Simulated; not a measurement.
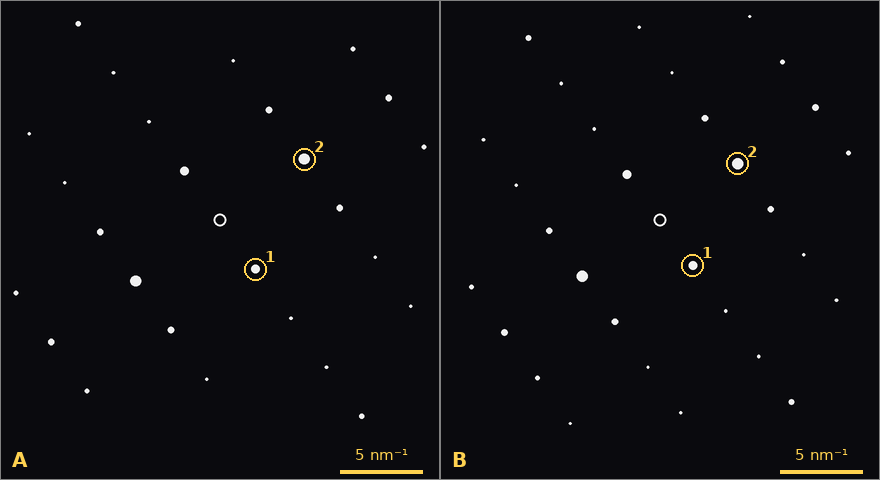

Kinematic electron diffraction patterns (300 kV, B = 0.5 Å², same scale) along [011] of the run's own cell, for the start and the end of one relaxation of Ti2InC with DFT r2SCAN, scalar-relativistic, plane waves, PAW. k mesh 18×18×18. The start is a generated model structure, and the relaxation ends in the nearest stationary point of its symmetry, not necessarily the ground state. Spot 1 is -1 0 0 and spot 2 is 0 -1 1 in both.

Start structure:

```
Ti In C
1.0
     1.69761    0.98012    5.97376
    -1.69761    0.98012    5.97376
     0.00000   -1.96023    5.97376
Ti In C
2 1 1
Direct
  0.22200 0.22200 0.22200
  0.77800 0.77800 0.77800
  0.00000 0.00000 0.00000
  0.50000 0.50000 0.50000
```

Question: Which pattern belongs to the start structure, and which to the relaxed one?

Answer: B is the start: its cell gives d(1) = 2.902 Å, d(2) = 1.698 Å and an angle of 90.0°. A is the relaxed structure, with d(1) = 2.691 Å (-7.3 %), d(2) = 1.566 Å (-7.7 %) and 90.0°.

Question: What did the relaxation do to the structure and the energy?

Answer: The volume changed by +0.8 % to 15.03 Å³ an atom; with the mean shift removed, the atoms moved by up to 0.06 Å relative to the cell; the space group stayed R-3m (No. 166); the free energy fell by 370 meV an atom. Relaxed cell: a = 7.303 Å, b = 7.303 Å, c = 7.303 Å, α = 24.77°, β = 24.77°, γ = 24.77°.

Timing: the r2SCAN cell relaxation behind this (4 atoms in its input) took 14 min of wall time on one thread of Arm Neoverse V2, with a peak memory of 1.2 GiB. The command was `dft run input.yaml --threads 1 --pin off --max-ram 2560MiB --backend cpu --events-out ev --progress --plain --runs-dir out`. The host was shared, so the time is rough. The program was a development build.
